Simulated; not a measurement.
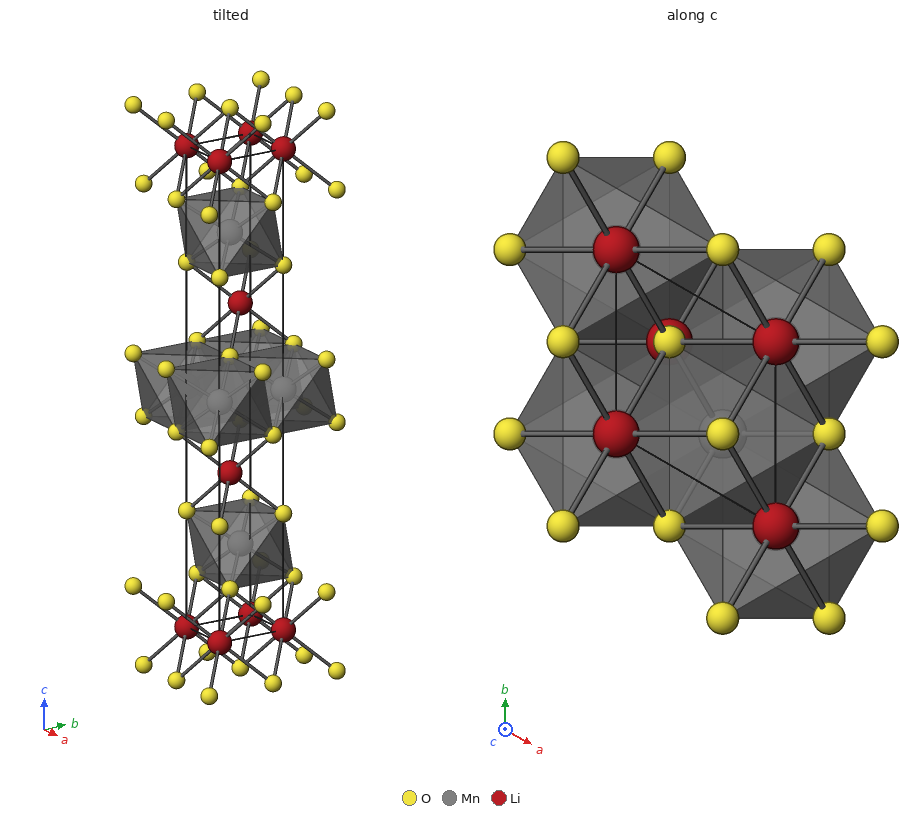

Drawn in the polyhedral manner and seen slightly off an axis and along the c axis. Lines trace the edges of the conventional unit cell. Some neighbours outside the box are added. Cell: a = 2.80 Å, b = 2.80 Å, c = 13.91 Å, α = 90.00°, β = 90.00°, γ = 120.00°.

What is drawn is a generated cell, made by putting these elements into a known structure type (the compound may or may not exist in this form); it hasn't been relaxed. The program was used for an electronic-structure calculation on it.

### State composition, symmetry and coordination.

It has the composition LiMnO₂. Space group: R-3m (No. 166). Lattice: rhombohedral (trigonal R). The structure is of the kind named α-NaFeO₂ type. The cell comprises 3 formula units: 3 Li, 3 Mn, 6 O. The polyhedra are MnO6 octahedra; they share edges. The neighbours of O are three Mn and three Li in a distorted octahedral arrangement (about 1.9 Å to Mn, 2.1 Å to Li). Mn is coordinated by six O in an octahedral arrangement at about 1.9 Å. Each Li atom is coordinated by six O in an octahedral arrangement at about 2.1 Å. Some metal-metal contacts may not be counted.

Computational set-up: DFT, PAW plane waves, r2SCAN, an energy cutoff of 500 eV, k-points about 0.38 Å⁻¹ apart, Gaussian smearing of 0.088 eV, collinear spins.

### Which atoms carry magnetic moments in this run, and how do they order?

The state reached is ferromagnetic. Sizes: Mn 1.7 μB; net moment 4.0 μB in the run's cell of 8 atoms.

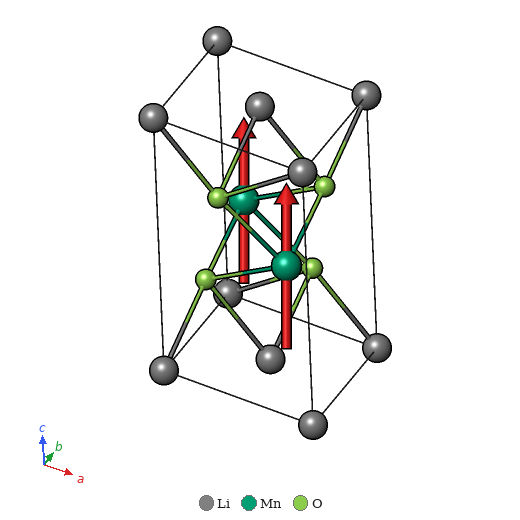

Site moments above 0.25 μB as arrows, small induced ones on non-metal atoms left out (red along the largest or up, blue against, purple across). The run's cell of 8 atoms is drawn in a reduced setting, so axes and origin can differ from the first picture.

### What does the calculation say: metal or gapped?

No gap: in this calculation bands cross the Fermi level.

### Predict the Bader charges.

Li +0.90 e; Mn +1.66 e; O -1.28 e.

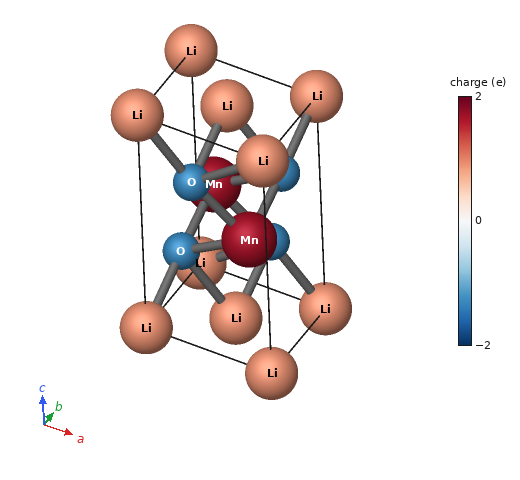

The atoms coloured by those charges. The run's cell of 8 atoms is drawn in a reduced setting, so axes and origin can differ from the first picture.

### Are forces and stress small enough to call this relaxed?

No. The largest force is 0.82 eV/Å, on O. The pressure is 10.8 GPa, so the cell would expand.

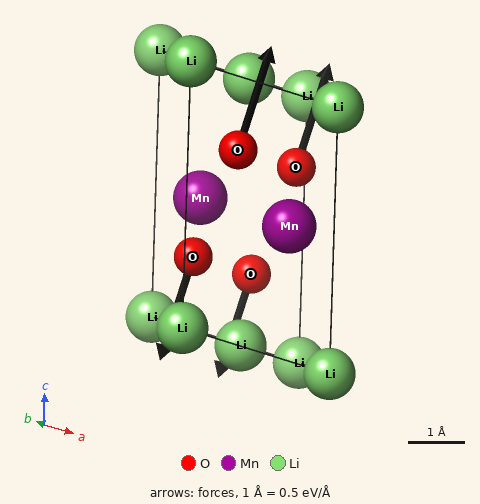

The forces as arrows. The run's cell of 8 atoms is drawn in a reduced setting, so axes and origin can differ from the first picture.

Cost: the run behind this (8 atoms in its input) needed 2.3 min of wall time on one thread (processor not recorded). The program was a development build.
